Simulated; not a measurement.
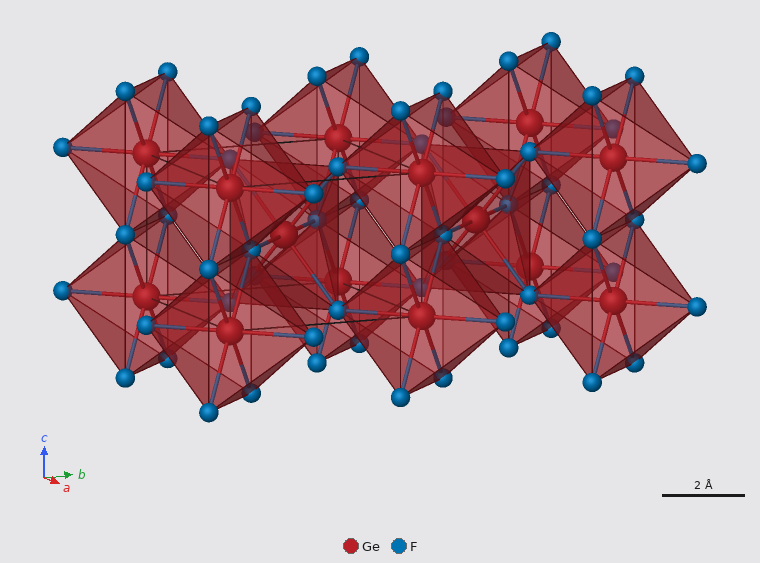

*The structure (polyhedral view of the cell of the calculation, repeated 1 × 2 × 1, seen slightly off an axis; polyhedra are completed across the faces of the cell). An atom can appear more than once, as a periodic image.*

# GeF2: band-structure calculation

The run: band-structure calculation of GeF2 (6 atoms in the cell). Method and program: DFT, r2SCAN+rVV10, plane waves, PAW, no spin polarisation.

The structure was built on a prototype by a generator. The geometry comes from this level: r2scan-rvv10.

### What the program printed
```
scf.n_extra_bands = 5 over 28 filled bands (N_el = 56.0): the run solves 33 bands
Engine: dft, aarch64-unknown-linux-gnu
Pseudopotentials: kind: paw
Pseudopotential: Ge, paw, valence charge 14, recommended cutoff 500 eV (meta_gga), Ge.paw
Pseudopotential: F, paw, valence charge 7, recommended cutoff 500 eV (meta_gga), F.paw
Functional definition: r2SCAN+rVV10
  parameter k0 = 0.174
  parameter k1 = 0.065
  parameter a1 = 4.9479
  exchange = r2scan_x(k0 = k0, k1 = k1, a1 = a1)
  correlation = r2scan_c + rvv10(11.95, 0.0093)
Crystal: 6 atoms, lattice volume = 92.630 Å³
Basis set: ecut = 500 eV, 2361 PW (Γ), exchange–correlation on 180×180×120 points (64 copies of the dense FFT grid, shifted against one another)
Bands: 33, of which v1, the nominal top of the filled ones, is band 28 counted from 1 (27 counted from 0)
Symmetry: 8 space group operations
Space group: Pnnm (ITA 58), of the structure as read, at distance tolerance 4.5e-5 Å
k-points: 80 of 288
Non-local potential: Ge, projectors of the file, l = 0: 2, l = 1: 2, l = 2: 3, l = 3: 1
Non-local potential: F, projectors of the file, l = 0: 2, l = 1: 2, l = 2: 1
PAW form: soft (Blöchl's): semilocal exchange-correlation on the pseudo side does not see the compensation charge
rVV10 density: all electrons in the spheres
PAW frozen core: Ge, regenerated for the run's functional (the file was generated under x = pbe(κ = 0.804, μ = 0.2195149727645171), c = pbe(β = 0.06672455060314922))
PAW frozen core: F, regenerated for the run's functional (the file was generated under x = pbe(κ = 0.804, μ = 0.2195149727645171), c = pbe(β = 0.06672455060314922))
PAW one-centre angular grid: Ge, 590 points (default); XC on 160 Gauss nodes
PAW one-centre angular grid: F, 302 points (default); XC on 160 Gauss nodes
Initial density: superposition of atomic densities (neutral atoms: chi_scale 0, normalization atom), corrected by the library's trained network
Initial wavefunctions: pseudopotential atomic-orbital guess
Functional: x = r2scan, c = r2scan + rvv10(b = 11.95, C = 0.0093); τ floored in thin density (d = 2e-4 eV/Å³)
SCF iter   1: F=—  HF=-11840.819594 eV  |F-HF|=—  |Δ(HF+E_count)|=         —  Δρ=7.83e-3  dr2=4.68e-2  dr2_τ=9.73e-2  ethr=1.77e-3  ⟨swp⟩=5.9  Hψ=10187  notcnv=0
preconditioner: auto → Resta (q_TF=auto, 2.509 Å⁻¹)  ε∞=3.1  [insulator: Δε(μ)=3.136 eV  Ē_g=19.998 eV  σ=0.030 eV  W_gap=1.00  n_scr=30 (ndim 8)  ℏωp=28.9 eV  f_vac=0.180  D(μ)=0.00/eV (n_scr^D=0)  ε∞_Penn≈3.1]
SCF iter   2: F=—  HF=-11840.888404 eV  |F-HF|=—  |Δ(HF+E_count)|=   6.88e-2  Δρ=3.60e-3  dr2=6.08e-3  dr2_τ=1.05e-3  ethr=8.35e-5  ⟨swp⟩=2.5  Hψ=5923  notcnv=0  defer=80
SCF iter   3: F=—  HF=-11840.888753 eV  |F-HF|=—  |Δ(HF+E_count)|=   3.49e-4  Δρ=1.67e-3  dr2=1.37e-3  dr2_τ=1.62e-4  ethr=1.08e-5  ⟨swp⟩=2.0  Hψ=3043  notcnv=0  defer=80
SCF iter   4: F=—  HF=-11840.888643 eV  |F-HF|=—  |Δ(HF+E_count)|=   1.10e-4  Δρ=2.26e-4  dr2=2.69e-5  dr2_τ=4.73e-6  ethr=2.44e-6  ⟨swp⟩=3.0  Hψ=4767  notcnv=0  defer=80
SCF iter   5: F=—  HF=-11840.888644 eV  |F-HF|=—  |Δ(HF+E_count)|=   9.51e-7  Δρ=1.23e-4  dr2=7.18e-6  dr2_τ=1.17e-6  ethr=4.81e-8  ⟨swp⟩=2.0  Hψ=4800  notcnv=0  defer=80
SCF iter   6: F=—  HF=-11840.888649 eV  |F-HF|=—  |Δ(HF+E_count)|=   5.33e-6  Δρ=4.00e-5  dr2=1.26e-6  dr2_τ=7.81e-8  ethr=1.28e-8  ⟨swp⟩=2.0  Hψ=3680  notcnv=0  defer=80
SCF iter   7: F=-11840.888649 eV  HF=-11840.888649 eV  |F-HF|=2.54e-9  |Δ(HF+E_count)|=   6.30e-8  Δρ=3.50e-6  dr2=1.21e-8  dr2_τ=1.28e-9  ethr=1.79e-10  ⟨swp⟩=7.7  Hψ=12064  notcnv=0
SCF 1 converged in 7 iterations: F = -11840.888649 eV  dr2 = 1.21e-8
  greatest PAW one-centre occupation: 0.999 electrons in one spin orbital (limit 2), on the Ge atom at site 0 (counted from 0), in its partial waves of l = 2
```

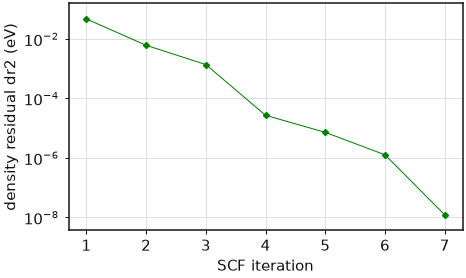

*Convergence of the self-consistent field: density residual dr2 against the SCF iteration.*

The residual falls at every step.

```
NSCF: frozen V_eff on 8 k-points
SCF converged after 7 iterations
Free energy (F): -11840.888649 eV
Harris-Foulkes:  -11840.888649 eV  (|F-HF|=2.54e-9)
Internal energy: -11840.888649 eV  (E = F + TS)
E sigma→0 (E₀):  -11840.888649 eV
Fermi energy:    5.686526 eV
--- Per-component energies (eV) ---
  E_band       = -589.929988
  E_kinetic    = 1044.588003
  E_local      = -7423.343880  (includes V_loc(G=0)·N_el)
  E_nonlocal   = 1113.971590
  E_hartree    = 3059.767868
  E_xc         = -448.708665
  E_vxc        = -595.546947  (∫ρ·V_xc dr)
  E_paw        = -4859.737158  (= ΣΔE_a)
  E_vpaw       = -891.144703  (= ΣTr[D̂ρ^β])
  E_aug_tail   = 0.002681  (compensation charges beyond the density's cutoff)
  E_vtau       = 42.006967  (kinetic-family band-sum trace: ∫τ·v_τ [+ j·A + Jᵃ·Aᵃ] dr)
  E_ewald      = -4325.131990
  E_core_change = -2.297098  (= ΣΔE_core)
  E_smearing   = -0.000000  (= −TS)
  E_closure    = -0.000000  (closes the sum)
  Σ components = -11840.888649   (vs F -11840.888649, Δ=0.00e0)
--- Forces (eV/Å), atoms counted from 1 ---
  atom   1  Ge     0.00000000     0.00000000     0.00000000
  atom   2  Ge     0.00000000    -0.00000000     0.00000000
  atom   3  F     -0.00023058     0.00030113     0.00000000
  atom   4  F      0.00023058    -0.00030113    -0.00000000
  atom   5  F     -0.00023058    -0.00030113     0.00000000
  atom   6  F      0.00023058     0.00030113    -0.00000000
  max |Σ_I F_I| component: 0.00e0 eV/Å
--- Stress (GPa, compression-positive) ---
       -0.002169      -0.000000       0.000000
       -0.000000      -0.010809       0.000000
        0.000000       0.000000      -0.021775
  P = ⅓ Tr σ = -0.0116 GPa (-0.116 kbar)
--- Band table (eV; the first three rows and the last of 80) ---
  k-point 0: bands = ["-21.0226", "-20.7184", "-20.6742", "-20.6698", "-20.6663", "-20.6663", "-20.6570", "-20.6522", "-20.6462", "-20.6462", "-20.3739", "-19.9869", "-19.9852", "-19.5180", "-5.0390", "-1.4274", "-1.3901", "-1.3876", "-1.2101", "-0.7776", "-0.6282", "-0.3171", "-0.2790", "-0.2758", "0.3247", "0.3283", "0.5979", "4.0194", "7.2236", "7.2251", "10.0991", "10.9107", "10.9190"]
  k-point 1: bands = ["-21.0054", "-20.7159", "-20.7104", "-20.7103", "-20.6724", "-20.6694", "-20.6567", "-20.6523", "-20.6473", "-20.6473", "-20.3467", "-19.9323", "-19.9309", "-19.5474", "-4.9866", "-1.8959", "-1.5141", "-1.3370", "-1.3346", "-0.8535", "-0.7205", "-0.4593", "-0.4565", "0.3025", "0.3057", "0.5527", "0.5938", "4.0867", "7.5553", "7.5573", "9.7197", "10.8943", "10.9027"]
  k-point 2: bands = ["-20.9584", "-20.7979", "-20.7978", "-20.7270", "-20.6678", "-20.6641", "-20.6559", "-20.6525", "-20.6492", "-20.6492", "-20.2589", "-19.8202", "-19.8192", "-19.6339", "-4.8335", "-2.8381", "-1.6661", "-1.2015", "-1.1990", "-1.0424", "-0.8408", "-0.8393", "-0.5590", "0.2269", "0.2293", "0.4201", "1.7139", "4.1529", "8.3685", "8.3717", "9.1719", "10.5877", "10.8255"]
  k-point 79: bands = ["-20.8989", "-20.8989", "-20.8238", "-20.8238", "-20.6581", "-20.6581", "-20.6535", "-20.6535", "-20.6518", "-20.6518", "-19.9185", "-19.9185", "-19.7007", "-19.7007", "-4.5009", "-4.5009", "-1.7827", "-1.7827", "-0.9036", "-0.9036", "-0.7910", "-0.7910", "0.2313", "0.2313", "0.2672", "0.2672", "2.9403", "2.9403", "9.4743", "9.4743", "9.6445", "9.6445", "9.8023"]
```

### File bands.tsv
```
# k_distance	band_0	band_1	band_2	band_3	band_4	band_5	band_6	band_7	band_8	band_9	band_10	band_11	band_12	band_13	band_14	band_15	band_16	band_17	band_18	band_19	band_20	band_21	band_22	band_23	band_24	band_25	band_26	band_27	band_28	band_29	band_30	band_31	band_32
# fermi_ev = 5.686526
# lock_threshold_ev = 1e-6
# [0, 0, 0] at k_distance = 0.000000
# [0.5, 0, 0] at k_distance = 0.616166
# [0.5, 0.5, 0] at k_distance = 1.231375
# [0, 0.5, 0] at k_distance = 1.847540
# [0, 0, 0.5] at k_distance = 2.923750
# [0.5, 0, 0.5] at k_distance = 3.539916
# [0.5, 0.5, 0.5] at k_distance = 4.155125
# [0, 0.5, 0.5] at k_distance = 4.771291
# levels_relative_to = fermi_ev
# free_energy_ev = -11840.888649
# largest_residual_norms_ev = 3.904e-4 5.108e-4 4.060e-4 4.851e-4 3.650e-4 4.855e-4 4.064e-4 5.154e-4 4.817e-4 4.832e-4 9.102e-5 8.138e-4 9.441e-5 8.168e-4 4.941e-4 6.237e-4 5.353e-4 5.852e-4 7.189e-4 7.723e-4 7.225e-4 7.927e-4 7.038e-4 6.614e-4 3.873e-4 4.432e-4 7.022e-4 9.805e-4 5.532e-4 1.492e-3 1.483e-3 1.520e-3 1.302e-3
0.000000	-26.709117	-26.404888	-26.360749	-26.356350	-26.352841	-26.352840	-26.343524	-26.338729	-26.332710	-26.332697	-26.060465	-25.673417	-25.671769	-25.204550	-10.725508	-7.113886	-7.076590	-7.074125	-6.896606	-6.464154	-6.314681	-6.003660	-5.965560	-5.962354	-5.361831	-5.358195	-5.088633	-1.667111	1.537098	1.538578	4.412581	5.224149	5.232479
0.616166	-26.567841	-26.567841	-26.374344	-26.374344	-26.352350	-26.352350	-26.340986	-26.340986	-26.333212	-26.333212	-25.897706	-25.897706	-25.384199	-25.384199	-9.646425	-9.646425	-6.819225	-6.819225	-6.676621	-6.676621	-6.051064	-6.051064	-5.867917	-5.867917	-5.328933	-5.328933	-3.305111	-3.305111	2.051627	2.051627	4.327152	4.327152	5.281419
1.231375	-26.615988	-26.615988	-26.359090	-26.359090	-26.352954	-26.352954	-26.340800	-26.340800	-26.332626	-26.332626	-25.691298	-25.691298	-25.562308	-25.562308	-9.578797	-9.578797	-6.970963	-6.970963	-6.565637	-6.565637	-5.996844	-5.996844	-5.956021	-5.956021	-5.477744	-5.477744	-3.120934	-3.120934	1.716653	1.716653	4.865448	4.865448	5.318429
1.847540	-26.567689	-26.567689	-26.374349	-26.374349	-26.352349	-26.352349	-26.340982	-26.340982	-26.333212	-26.333212	-25.898474	-25.898474	-25.383563	-25.383563	-9.646796	-9.646796	-6.817951	-6.817951	-6.677736	-6.677736	-6.052646	-6.052646	-5.866658	-5.866658	-5.326270	-5.326270	-3.306664	-3.306664	2.053373	2.053373	4.327590	4.327590	5.281235
2.923750	-26.581864	-26.581864	-26.510232	-26.510232	-26.344977	-26.344977	-26.340334	-26.340334	-26.338268	-26.338268	-25.625725	-25.625725	-25.373974	-25.373974	-9.875121	-9.875121	-7.246741	-7.246741	-7.022543	-7.022543	-6.613136	-6.613136	-5.735691	-5.735691	-5.623015	-5.623015	-2.182664	-2.182664	3.477484	3.477484	4.153050	4.153050	4.726138
3.539916	-26.674693	-26.674693	-26.352964	-26.352964	-26.341142	-26.341142	-26.340438	-26.340438	-26.337441	-26.337441	-25.786204	-25.786204	-25.280087	-25.280087	-9.843636	-9.843636	-7.974379	-7.974379	-7.024282	-7.024282	-6.039481	-6.039481	-5.569745	-5.569745	-5.476533	-5.476533	-2.035583	-2.035583	2.233934	2.233934	4.180316	4.180316	5.693940
4.155125	-26.585395	-26.585395	-26.510358	-26.510358	-26.344597	-26.344597	-26.340045	-26.340045	-26.338351	-26.338351	-25.605025	-25.605025	-25.387200	-25.387200	-10.187462	-10.187462	-7.469246	-7.469246	-6.590122	-6.590122	-6.477519	-6.477519	-5.455234	-5.455234	-5.419349	-5.419349	-2.746227	-2.746227	3.787801	3.787801	3.958004	3.958004	4.115773
4.771291	-26.674663	-26.674663	-26.352963	-26.352963	-26.341153	-26.341153	-26.340426	-26.340426	-26.337455	-26.337455	-25.786255	-25.786255	-25.280097	-25.280097	-9.843388	-9.843388	-7.972023	-7.972023	-7.024704	-7.024704	-6.038664	-6.038664	-5.570958	-5.570958	-5.478923	-5.478923	-2.035306	-2.035306	2.234326	2.234326	4.180317	4.180317	5.698210
```

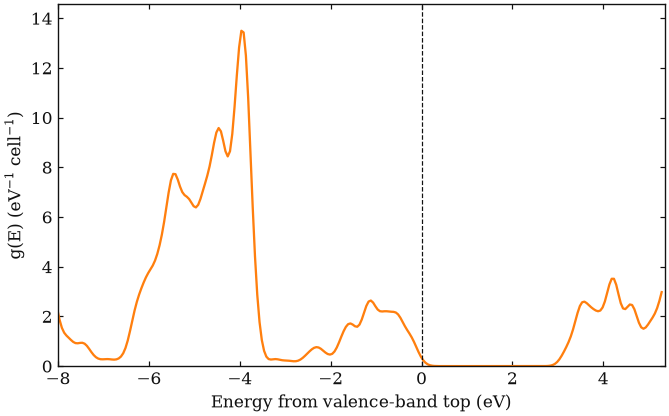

*Density of states (the curve is built from the levels of the k mesh with Gaussians 0.3 eV wide, which also blur the band edges), with energies from the valence-band top.*

There is a gap of 3.07 eV on the k-point mesh. Small ripples come from the finite k-point mesh.

This output came from the following input.

### Input
```yaml
crystal:
  lattice:
    - [5.0986159512, 0.0, 0.0]
    - [0.0, 5.1065474557, 0.0]
    - [0.0, 0.0, 3.5577326199]
  atoms:
    - { symbol: Ge, position: [0.5, 0.5, 0.5] }
    - { symbol: Ge, position: [0.0, 0.0, 0.0] }
    - { symbol: F, position: [0.804031603, 0.1960012734, 0.5] }
    - { symbol: F, position: [0.195968397, 0.8039987266, 0.5] }
    - { symbol: F, position: [0.304031603, 0.3039987266, 0.0] }
    - { symbol: F, position: [0.695968397, 0.6960012734, 0.0] }
kpoints:
  mp_grid: { grid: [6, 6, 8] }
  band_path:
    path:
      - [0.0, 0.0, 0.0]
      - [0.5, 0.0, 0.0]
      - [0.5, 0.5, 0.0]
      - [0.0, 0.5, 0.0]
      - [0.0, 0.0, 0.5]
      - [0.5, 0.0, 0.5]
      - [0.5, 0.5, 0.5]
      - [0.0, 0.5, 0.5]
    npoints: 1
hamiltonian:
  xc: r2scan
  dispersion: rvv10
scf:
  occupations: { method: fermi_dirac, width: 0.03 }
  n_extra_bands: 5
output:
  forces: true
  stress: true
  eigenvalues: true
```

Run as:
```bash
dft run input.yaml --threads 2 --pin off --max-ram 2211MiB --backend cpu --events-out ev --progress --plain --runs-dir out
```

### Summary

```json
{"quantity": "outcome", "value": "converged"}
{"quantity": "space group (tolerance 0.01 Å)", "value": "P4₂/mnm (136)"}
{"quantity": "electrons treated", "value": "56"}
{"quantity": "free energy", "value": "−11840.8886 eV"}
{"quantity": "Fermi energy", "value": "5.687 eV"}
{"quantity": "gap on the k-point mesh", "value": "3.07 eV"}
{"quantity": "pressure", "value": "−0.01 GPa"}
{"quantity": "largest force (length of the vector)", "value": "under 0.001 eV/Å"}
{"quantity": "hardware", "value": "2 threads of Arm Neoverse V2, 24 GiB of memory available, shared host"}
{"quantity": "wall time", "value": "22 s (CPU time 43 s)"}
{"quantity": "peak memory", "value": "0.79 GiB"}
```
